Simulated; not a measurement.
# Optical-spectrum calculation, with input and output: AlGaAs$_{2}$

The run: optical-spectrum calculation of AlGaAs$_{2}$ (4 atoms in the cell). Method and program: DFT PBE, scalar-relativistic, plane waves, PAW, no spin polarisation.

The structure was made by a generator, so it may or may not be a known phase.

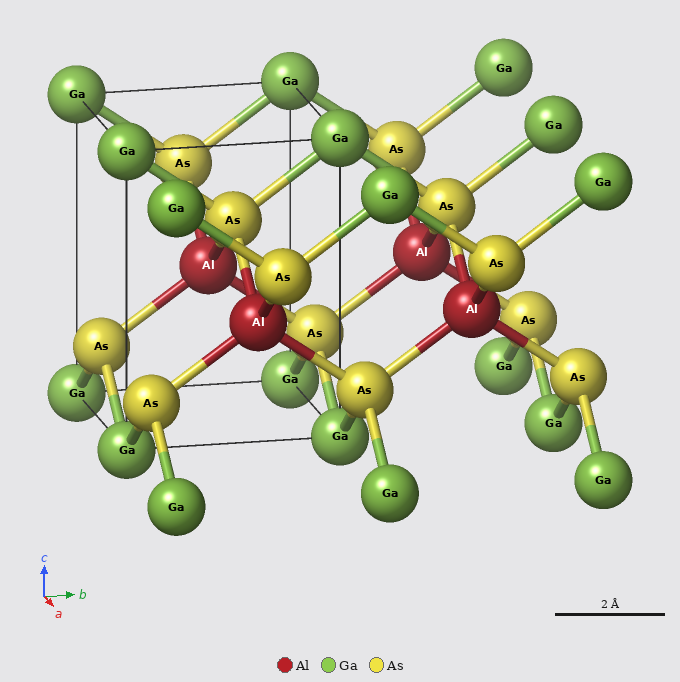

Fig. 1: The input geometry (ball-and-stick view of the cell of the calculation, repeated 2 × 2 × 1, seen slightly off an axis). Near neighbours in the crystal (not all of them lie inside the picture): Al has 4 As at 2.48 Å; Ga has 4 As at 2.49 Å; As has 2 Al at 2.48 Å and 2 Ga at 2.49 Å.

Results in brief

```tsv
quantity	value
outcome	converged
space group (tolerance 0.01 Å)	P-4m2 (115)
electrons treated	46
free energy	−14034.4598 eV
Fermi energy	7.189 eV
gap on the k-point mesh	0.86 eV
hardware	1 thread of Intel Xeon @ 2.50GHz (Skylake/Cascade Lake), 128 GiB of memory available, shared host
wall time	3.2 min
peak memory	1.6 GiB
```

The input
```yaml
crystal:
  lattice:
    - [4.0583972, 0.0, 0.0]
    - [0.0, 4.0583972, 0.0]
    - [0.0, 0.0, 5.7334923]
  atoms:
    - { symbol: Al, position: [0.5, 0.5, 0.5] }
    - { symbol: Ga, position: [0.0, 0.0, 0.0] }
    - { symbol: As, position: [0.5, 0.0, 0.251707] }
    - { symbol: As, position: [0.0, 0.5, 0.748293] }
basis:
  ecutwfc: 420
kpoints:
  mp_grid: { grid: [8, 8, 6] }
hamiltonian:
  xc: pbe
scf:
  occupations: { method: gaussian, width: 0.02 }
  n_extra_bands: 16
output:
  forces: false
  stress: false
  eigenvalues: true
  optics: { e_range: [0, 14], sigma: 0.1, nscf_kmesh: { grid: [12, 12, 9] } }
checkpoint:
  read: start.run
  write: ck
  compress: false
  write_wavefunctions: false
  write_every: 100000
```

Launched with:
```bash
dft run input.yaml --threads 1 --pin off --max-ram 3072MiB --backend cpu --events-out ev --progress --plain --runs-dir out
```

Output
```
Warning: checkpoint.read: basis.xc_grid differs: saved 2, current 1 (points along each axis for each point of the dense box; where the key is left out runs that use forces, runs that use the stress, dielectric runs by a finite field, finite-displacement phonons, runs of phonons.displacement_patterns under a GGA or a meta-GGA, phonons by method: dfpt, dielectric runs by the response, runs on support functions, runs on PAW files under a meta-GGA or a hybrid on one, runs at kind: all_electron or under a hybrid on a GGA, runs under a text's formulas of a gradient, and runs on PAW files that evaluate rPW86 or Becke's exchange or LYP's correlation can take a finer level, which can go by the root key accuracy; a number is taken as typed: the saved number, typed, holds this deck to the state's level, where the deck is accepted there); the SCF iterates at this deck's level from the saved density; a trajectory continued from that state goes on on another energy surface; basis.xc_grid: 2, typed and accepted, keeps it on the saved one
scf.n_extra_bands = 16 over 23 filled bands (N_el = 46.0): the run solves 39 bands
Engine: dft, x86_64-unknown-linux-gnu
Pseudopotentials: kind: paw
Pseudopotential: Al, paw, valence charge 3, recommended cutoff 420 eV (normal), Al.paw
Pseudopotential: Ga, paw, valence charge 13, recommended cutoff 420 eV (normal), Ga.paw
Pseudopotential: As, paw, valence charge 15, recommended cutoff 420 eV (normal), As.paw
Functional definition: PBE
  parameter kappa = 0.804
  parameter beta = 0.06672455060314922
  exchange = pbe_x(kappa = kappa, mu = beta*pi^2/3)
  correlation = pbe_c(beta = beta)
Crystal: 4 atoms, lattice volume = 94.434 Å³
Basis set: ecut = 420 eV, 1875 PW (Γ)
Bands: 39, of which v1, the nominal top of the filled ones, is band 23 counted from 1 (22 counted from 0)
Symmetry: 8 space group operations
Space group: P-4m2 (ITA 115), of the structure as read, at distance tolerance 4.6e-5 Å
k-points: 60 of 384 (time reversal used)
Non-local potential: Al, projectors of the file, l = 0: 2, l = 1: 2, l = 2: 1
Non-local potential: Ga, projectors of the file, l = 0: 2, l = 1: 2, l = 2: 3, l = 3: 1
Non-local potential: As, projectors of the file, l = 0: 2, l = 1: 2, l = 2: 3, l = 3: 1
PAW form: soft (Blöchl's): semilocal exchange-correlation on the pseudo side does not see the compensation charge
PAW one-centre angular grid: Al, 110 points (default); XC on 64 Gauss nodes
PAW one-centre angular grid: Ga, 590 points (default); XC on 64 Gauss nodes
PAW one-centre angular grid: As, 590 points (default); XC on 64 Gauss nodes
Initial density: read from a saved state, or passed on in memory by an earlier SCF of this step, an earlier step, the calling program or the single point that the run made first
Initial wavefunctions: pseudopotential atomic-orbital guess
Functional: x = pbe(κ = 0.804, μ = 0.2195149727645171), c = pbe(β = 0.06672455060314922)
iter 1 solved again at ethr=2.69e-7 eV; its pass at ethr=3.10e-3 eV (dr2=1.24e-4 eV) is discarded
SCF iter   1: F=—  HF=-14034.459764 eV  |F-HF|=—  |Δ(HF+E_count)|=         —  Δρ=7.97e-6  dr2=4.87e-8  ethr=2.69e-7  ⟨swp⟩=4.0  Hψ=16464  notcnv=0
eigensolver tolerance schedule: the retry pair's looser diagonalisation over-reported the residual by 2538.16 of it (diagonalisation noise at 0.28 of the residual, at the tolerance the schedule requests for it); recorded, not acted on — ethr = c·dr2/N_el stays at c = 1.0e-1
preconditioner: auto → Resta (q_TF=auto, 2.420 Å⁻¹)  ε∞=2.4  [insulator: Δε(μ)=0.861 eV  Ē_g=16.610 eV  σ=0.020 eV  W_gap=1.00  n_scr=20 (ndim 8)  ℏωp=19.5 eV  f_vac=0.040  D(μ)=0.00/eV (n_scr^D=0)  ε∞_Penn≈2.4]
SCF iter   2: F=—  HF=-14034.459763 eV  |F-HF|=—  |Δ(HF+E_count)|=   6.91e-7  Δρ=4.90e-6  dr2=1.83e-8  ethr=1.06e-10  ⟨swp⟩=2.1  Hψ=3177  notcnv=0
SCF iter   3: F=—  HF=-14034.459763 eV  |F-HF|=—  |Δ(HF+E_count)|=   6.08e-8  Δρ=1.32e-6  dr2=1.91e-9  ethr=3.98e-11  ⟨swp⟩=2.0  Hψ=3120  notcnv=0
SCF iter   4: F=—  HF=-14034.459763 eV  |F-HF|=—  |Δ(HF+E_count)|=   2.09e-9  Δρ=5.43e-7  dr2=3.25e-10  ethr=4.14e-12  ⟨swp⟩=2.0  Hψ=3120  notcnv=0
SCF iter   5: F=—  HF=-14034.459763 eV  |F-HF|=—  |Δ(HF+E_count)|=  1.75e-10  Δρ=2.27e-7  dr2=7.23e-11  ethr=1.00e-12  ⟨swp⟩=2.0  Hψ=3034  notcnv=0
SCF iter   6: F=-14034.459763 eV  HF=-14034.459763 eV  |F-HF|=7.28e-12  |Δ(HF+E_count)|=  5.09e-11  Δρ=7.61e-8  dr2=5.78e-12  ethr=1.00e-12  ⟨swp⟩=2.1  Hψ=6391  notcnv=0
SCF 1 converged in 6 iterations: F = -14034.459763 eV  dr2 = 5.78e-12
  greatest PAW one-centre occupation: 0.999 electrons in one spin orbital (limit 2), on the As atom at site 3 (counted from 0), in its partial waves of l = 2
NSCF: frozen V_eff on 140 k-points
Optics k sum: 0 of 140 k-points
Optics k sum: 7 of 140 k-points
Optics k sum: 14 of 140 k-points
Optics k sum: 21 of 140 k-points
Optics k sum: 28 of 140 k-points
Optics k sum: 35 of 140 k-points
Optics k sum: 42 of 140 k-points
Optics k sum: 49 of 140 k-points
Optics k sum: 56 of 140 k-points
Optics k sum: 63 of 140 k-points
Optics k sum: 70 of 140 k-points
Optics k sum: 77 of 140 k-points
Optics k sum: 84 of 140 k-points
Optics k sum: 91 of 140 k-points
Optics k sum: 98 of 140 k-points
Optics k sum: 105 of 140 k-points
Optics k sum: 112 of 140 k-points
Optics k sum: 119 of 140 k-points
Optics k sum: 126 of 140 k-points
Optics k sum: 133 of 140 k-points
Optics k sum: 140 of 140 k-points
Optics k sum: 0 of 140 k-points
Optics k sum: 7 of 140 k-points
Optics k sum: 14 of 140 k-points
Optics k sum: 21 of 140 k-points
Optics k sum: 28 of 140 k-points
Optics k sum: 35 of 140 k-points
Optics k sum: 42 of 140 k-points
Optics k sum: 49 of 140 k-points
Optics k sum: 56 of 140 k-points
Optics k sum: 63 of 140 k-points
Optics k sum: 70 of 140 k-points
Optics k sum: 77 of 140 k-points
Optics k sum: 84 of 140 k-points
Optics k sum: 91 of 140 k-points
Optics k sum: 98 of 140 k-points
Optics k sum: 105 of 140 k-points
Optics k sum: 112 of 140 k-points
Optics k sum: 119 of 140 k-points
Optics k sum: 126 of 140 k-points
Optics k sum: 133 of 140 k-points
Optics k sum: 140 of 140 k-points
NSCF: frozen V_eff on 1 k-points
NSCF: frozen V_eff on 1 k-points
NSCF: frozen V_eff on 1 k-points
SCF converged after 6 iterations
Free energy (F): -14034.459763 eV
Harris-Foulkes:  -14034.459763 eV  (|F-HF|=7.28e-12)
Internal energy: -14034.459763 eV  (E = F + TS)
E sigma→0 (E₀):  -14034.459763 eV
Fermi energy:    7.189085 eV
--- Per-component energies (eV) ---
  E_band       = -606.069463
  E_kinetic    = 343.924483
  E_local      = -6397.842389  (includes V_loc(G=0)·N_el)
  E_nonlocal   = -905.590254
  E_hartree    = 3275.267308
  E_xc         = -266.386428
  E_vxc        = -244.357146  (∫ρ·V_xc dr)
  E_paw        = -6127.721126  (= ΣΔE_a)
  E_vpaw       = 47.261385  (= ΣTr[D̂ρ^β])
  E_aug_tail   = -0.000100  (compensation charges beyond the density's cutoff)
  E_ewald      = -3956.111257
  E_smearing   = -0.000000  (= −TS)
  E_closure    = 0.000000  (closes the sum)
  Σ components = -14034.459763   (vs F -14034.459763, Δ=0.00e0)
--- Band table (eV; the first three rows and the last of 60) ---
  k-point 0: bands = ["-27.9788", "-27.9788", "-27.9781", "-27.9778", "-27.9572", "-27.9565", "-27.9535", "-27.9535", "-27.9470", "-27.9470", "-7.8120", "-7.7456", "-7.7456", "-7.7098", "-7.6934", "-5.2721", "-3.1971", "0.8032", "4.4567", "4.4567", "6.7157", "6.7582", "6.7582", "7.6196", "8.3498", "8.8782", "10.7383", "10.7383", "10.7398", "14.7791", "16.0490", "16.2375", "16.7144", "16.7144", "17.7753", "18.0854", "18.0854", "18.1075", "19.5870"]
  k-point 1: bands = ["-27.9788", "-27.9788", "-27.9781", "-27.9778", "-27.9572", "-27.9565", "-27.9535", "-27.9535", "-27.9470", "-27.9470", "-7.8129", "-7.7457", "-7.7457", "-7.7095", "-7.6934", "-5.1794", "-3.4243", "1.1438", "4.5573", "4.5573", "5.7357", "6.4915", "6.4915", "8.1764", "8.7885", "9.1617", "10.4101", "11.1363", "11.1363", "15.1124", "15.3978", "15.9747", "15.9747", "16.1385", "16.8315", "18.3113", "18.3113", "18.8471", "19.3222"]
  k-point 2: bands = ["-27.9788", "-27.9788", "-27.9780", "-27.9779", "-27.9570", "-27.9566", "-27.9535", "-27.9535", "-27.9470", "-27.9470", "-7.8147", "-7.7459", "-7.7459", "-7.7090", "-7.6934", "-4.9119", "-3.9203", "1.9672", "4.4665", "4.8509", "4.8509", "5.9235", "5.9235", "8.5005", "9.5131", "9.7276", "10.0804", "12.0880", "12.0880", "13.9409", "14.6852", "14.6852", "15.2786", "16.3703", "16.7263", "18.4167", "18.9540", "18.9540", "19.5816"]
  k-point 59: bands = ["-27.9792", "-27.9790", "-27.9766", "-27.9766", "-27.9573", "-27.9573", "-27.9541", "-27.9536", "-27.9459", "-27.9459", "-7.7948", "-7.7948", "-7.7242", "-7.7113", "-7.6962", "-3.1609", "-3.1609", "0.5617", "1.5513", "3.5149", "3.6653", "3.8555", "3.8555", "11.2375", "11.2375", "11.3594", "12.0382", "12.2272", "12.2272", "12.5093", "13.0805", "16.8393", "17.6982", "18.7300", "18.7300", "18.8326", "19.9843", "20.3229", "20.3229"]
```

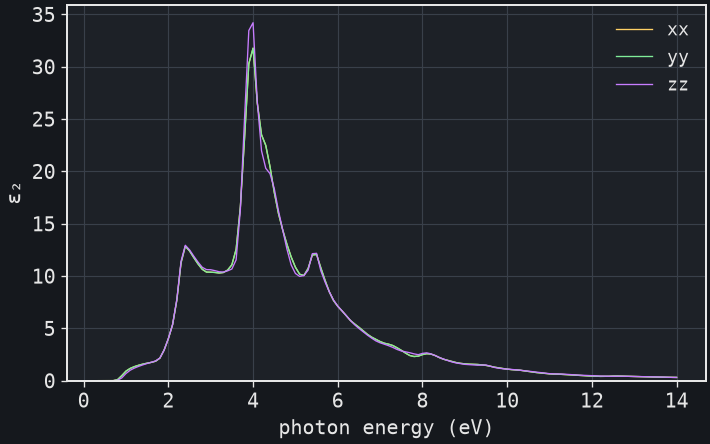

Fig. 2: Imaginary part of the dielectric function from interband transitions of independent particles. Its largest value, about 33 on average over the axes, is at 4.0 eV.

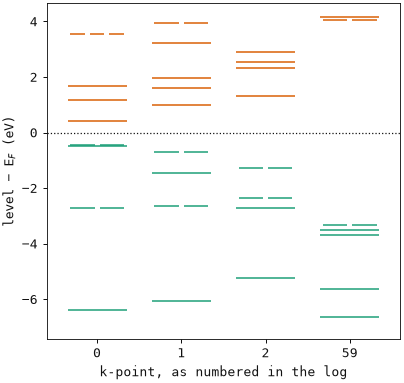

Fig. 3: Kohn–Sham levels near the Fermi level (dotted) at the few k-points that the log prints; levels within 0.02 eV of each other stand side by side. Among these points the highest filled and lowest empty levels are 0.86 eV apart, which is the gap on the mesh.
